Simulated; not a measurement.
**Single-point calculation, with input and output: Hf**

System: Hf (P6₃/mmc, 2 atoms in the cell).
Method: DFT, PBEsol, all-electron LAPW, scalar-relativistic, no spin polarisation.

The structure was built on a prototype by a generator; it need not be a known phase. It belongs to a series of runs on one base structure; here: ground state by LAPW.

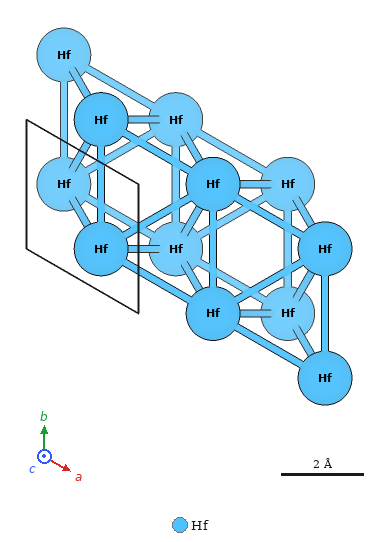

*The structure (ball-and-stick view of the cell of the calculation, repeated 3 × 2 × 1, along the c axis).*

Near neighbours in the crystal (not all of them lie inside the picture): Hf has 12 Hf at 3.16 to 3.18 Å.

### Results in brief

```tsv
quantity	value
outcome	converged
space group (tolerance 0.01 Å)	P6₃/mmc (194)
electrons in bands (core shells apart)	72
free energy	−820253.8481 eV
Fermi energy	19.859 eV
pressure	−4.67 GPa
largest force (length of the vector)	under 0.001 eV/Å
hardware	1 thread of Intel Xeon (Granite Rapids), 64 GiB of memory available, shared host
wall time	7.9 s
peak memory	0.36 GiB
```

Spin–orbit coupling is left out, which matters for Hf.

### Input
```yaml
crystal:
  lattice:
    - [3.1801497063, 0.0, 0.0]
    - [-1.5900748532, 2.7540904335, 0.0]
    - [0.0, 0.0, 5.1518425242]
  atoms:
    - { symbol: Hf, position: [0.333333333, 0.666666667, 0.25] }
    - { symbol: Hf, position: [0.666666667, 0.333333333, 0.75] }
kpoints:
  mp_grid: { grid: [9, 9, 5] }
scf:
  occupations: { method: fermi_dirac, width: 0.0816 }
hamiltonian:
  xc: pbesol
  pseudopotentials: { kind: all_electron, lapw: { basis_error: 0.001 } }
output:
  forces: true
  stress: true
  eigenvalues: true
```

Run as:
```bash
dft run input.yaml --threads 1 --pin off --max-ram 2560MiB --backend cpu --events-out ev --progress --plain --runs-dir out
```

### Output
```
LAPW: plane waves up to 7.371 Å⁻¹, error target 1.0e-3 eV per atom; small_component_spin mean_spin; Hf in spheres of 1.582 Å, 36 of its electrons in bands, Dirac shells [] (how accurate: hamiltonian.pseudopotentials.lapw.basis_error, Limitations)
Engine: dft, x86_64-unknown-linux-gnu
Pseudopotentials: kind: all_electron
Pseudopotential: Hf, LAPW, valence charge 36, lapw/all_electron/scalar/gaussian/Hf, Koelling and Harmon's equation, gaussian nucleus
Functional definition: PBEsol
  exchange = pbesol_x
  correlation = pbesol_c
Crystal: 2 atoms, lattice volume = 45.122 Å³
Basis set: ecut = 207.01362958758992 eV, 313 PW (Γ), exchange–correlation at level 2
Bands: 44, of which v1, the nominal top of the filled ones, is band 36 counted from 1 (35 counted from 0)
Symmetry: 24 space group operations
Space group: P63/mmc (ITA 194), of the structure as read, at distance tolerance 3.6e-5 Å
k-points: 36 of 405
Non-local potential: Hf, projectors of the file, none
Initial density: superposition of atomic densities (chi_scale 0.1, normalization cell)
Initial wavefunctions: plane waves of lowest kinetic energy (no species holds an atomic orbital)
Functional: x = pbesol(κ = 0.804, μ = 0.12345679012345678), c = pbesol(β = 0.046)
iter 1 solved again at ethr=2.84e-4 eV; its pass at ethr=1.00e-1 eV (dr2=2.04e-1 eV) is discarded
SCF iter   1: F=—  HF=-820254.112337 eV  |F-HF|=—  |Δ(HF+E_count)|=         —  Δρ=2.27e-2  dr2=2.05e-1  ethr=2.84e-4  ⟨swp⟩=2.6  Hψ=9819  notcnv=0
preconditioner: auto → Kerker (q_TF=auto, 2.949 Å⁻¹)  [metal: Δε(μ)=0.073 eV  Ē_g=17.878 eV  σ=0.082 eV  W_gap=0.22  n_scr=22 (ndim 8)  ℏωp=38.3 eV  f_vac=0.000  D(μ)=1.45/eV (n_scr^D=8)]
SCF iter   2: F=—  HF=-820253.904271 eV  |F-HF|=—  |Δ(HF+E_count)|=   2.08e-1  Δρ=1.37e-2  dr2=8.67e-2  ethr=2.84e-4  ⟨swp⟩=2.0  Hψ=4891  notcnv=0
SCF iter   3: F=—  HF=-820253.869966 eV  |F-HF|=—  |Δ(HF+E_count)|=   3.43e-2  Δρ=9.76e-3  dr2=4.64e-2  ethr=1.20e-4  ⟨swp⟩=2.0  Hψ=4739  notcnv=0
SCF iter   4: F=—  HF=-820253.849652 eV  |F-HF|=—  |Δ(HF+E_count)|=   2.03e-2  Δρ=5.32e-3  dr2=1.54e-2  ethr=6.44e-5  ⟨swp⟩=2.0  Hψ=4468  notcnv=0
iter 5 solved again at ethr=1.11e-6 eV; its pass at ethr=2.14e-5 eV (dr2=8.03e-4 eV) is discarded
SCF iter   5: F=—  HF=-820253.848099 eV  |F-HF|=—  |Δ(HF+E_count)|=         —  Δρ=1.16e-3  dr2=8.02e-4  ethr=1.11e-6  ⟨swp⟩=2.0  Hψ=7986  notcnv=0
the basis was enlarged: its passes take 277.5 KiB over the memory plan, 1 of 1 planned eigensolver slots
SCF iter   6: F=—  HF=-820253.848125 eV  |F-HF|=—  |Δ(HF+E_count)|=   2.63e-5  Δρ=3.65e-4  dr2=7.03e-5  ethr=1.11e-6  ⟨swp⟩=2.0  Hψ=4750  notcnv=0
SCF iter   7: F=—  HF=-820253.848123 eV  |F-HF|=—  |Δ(HF+E_count)|=   2.73e-6  Δρ=1.10e-4  dr2=7.69e-6  ethr=9.76e-8  ⟨swp⟩=2.0  Hψ=4750  notcnv=0
SCF iter   8: F=—  HF=-820253.848122 eV  |F-HF|=—  |Δ(HF+E_count)|=   1.03e-6  Δρ=2.59e-5  dr2=4.01e-7  ethr=1.07e-8  ⟨swp⟩=2.0  Hψ=4750  notcnv=0
SCF iter   9: F=-820253.848121 eV  HF=-820253.848121 eV  |F-HF|=1.69e-8  |Δ(HF+E_count)|=   8.01e-8  Δρ=9.83e-6  dr2=4.74e-8  ethr=5.58e-10  ⟨swp⟩=2.0  Hψ=4750  notcnv=0
SCF 1 converged in 9 iterations: F = -820253.848121 eV  dr2 = 4.74e-8
SCF converged after 9 iterations
Free energy (F): -820253.848121 eV
Harris-Foulkes:  -820253.848121 eV  (|F-HF|=1.69e-8)
Internal energy: -820253.811959 eV  (E = F + TS)
E sigma→0 (E₀):  -820253.830040 eV
Entropy (-TS):   -0.036162 eV (-18.081 meV/atom)
Fermi energy:    19.859441 eV
--- Per-component energies (eV) ---
  E_band       = -3553.602551
  E_kinetic    = 912600.888755
  E_xc         = -16580.744413
  E_electrostatic = -1716273.956302  (all electrons and nuclei)
  E_smearing   = -0.036162  (= −TS)
  E_closure    = 0.000000  (closes the sum)
  E_atoms      = -820238.075759  (free atoms, spherical and without spin; not in F)
  Σ components = -820253.848121   (vs F -820253.848121, Δ=0.00e0)
  Basis errors (estimates in eV, not in F): energy 2.3e-4 per atom: plane waves 1.9e-4 (9.6e-5 summed), levels above the bands 4.1e-43, relativity 3.7e-8, radial functions 3.8e-5, core shells 1.3e-7; eigenvalues (radial functions only) 5.7e-7; not estimated: angular momenta, meshes, grids; target (lapw.basis_error) 1.0e-3; muffin-tin radii Hf 1.582 Å
--- Forces (eV/Å), atoms counted from 1 ---
  atom   1  Hf    -0.00000000    -0.00000000     0.00000000
  atom   2  Hf     0.00000000     0.00000000     0.00000000
  max |Σ_I F_I| component: 7.40e-17 eV/Å
--- Stress (GPa, compression-positive) ---
       -3.673747       0.000000       0.000000
        0.000000      -3.673747       0.000000
        0.000000       0.000000      -6.670680
  P = ⅓ Tr σ = -4.6727 GPa (-46.727 kbar)
--- Band table (eV; the first three rows and the last of 36) ---
  k-point 0: bands = ["-181.2711", "-181.2711", "-181.2711", "-181.2711", "-181.2659", "-181.2659", "-181.2470", "-181.2470", "-181.2470", "-181.2470", "-42.0178", "-41.9554", "-11.1207", "-10.3931", "-10.3931", "-10.3125", "-10.2820", "-10.2820", "8.0039", "8.0294", "8.0351", "8.0351", "8.0356", "8.0399", "8.0399", "8.0468", "8.0468", "8.0550", "8.0756", "8.0756", "8.1142", "8.1171", "12.5217", "16.1191", "20.3196", "21.0834", "21.0834", "21.0838", "21.8341", "21.8341", "22.6573", "22.6573", "25.1936", "25.1936"]
  k-point 1: bands = ["-181.2711", "-181.2711", "-181.2711", "-181.2711", "-181.2659", "-181.2659", "-181.2470", "-181.2470", "-181.2470", "-181.2470", "-42.0118", "-41.9614", "-11.0479", "-10.3945", "-10.3826", "-10.3826", "-10.2927", "-10.2927", "8.0048", "8.0247", "8.0247", "8.0300", "8.0338", "8.0387", "8.0387", "8.0548", "8.0551", "8.0551", "8.0795", "8.0795", "8.1145", "8.1168", "12.8689", "15.8825", "19.9492", "20.8039", "20.9581", "20.9581", "21.5965", "21.5965", "23.1416", "23.1416", "25.2551", "25.2551"]
  k-point 2: bands = ["-181.2711", "-181.2711", "-181.2711", "-181.2711", "-181.2659", "-181.2659", "-181.2470", "-181.2470", "-181.2470", "-181.2470", "-41.9963", "-41.9770", "-10.8533", "-10.6040", "-10.3549", "-10.3549", "-10.3206", "-10.3206", "8.0094", "8.0189", "8.0209", "8.0209", "8.0266", "8.0266", "8.0429", "8.0511", "8.0712", "8.0712", "8.0801", "8.0801", "8.1152", "8.1161", "13.8126", "15.0189", "19.7446", "20.1873", "20.9230", "20.9230", "21.1737", "21.1737", "24.1263", "24.1263", "24.9867", "24.9867"]
  k-point 35: bands = ["-181.2711", "-181.2711", "-181.2711", "-181.2711", "-181.2659", "-181.2659", "-181.2470", "-181.2470", "-181.2470", "-181.2470", "-41.9432", "-41.9432", "-10.9183", "-10.9183", "-10.7890", "-10.7130", "-10.4554", "-10.4554", "8.0262", "8.0356", "8.0356", "8.0407", "8.0434", "8.0434", "8.0473", "8.0514", "8.0514", "8.0579", "8.0586", "8.0586", "8.0951", "8.0951", "18.1513", "18.1513", "18.3230", "18.5235", "19.7257", "19.7257", "21.9823", "22.8047", "25.0444", "25.0444", "27.5579", "27.5579"]
```
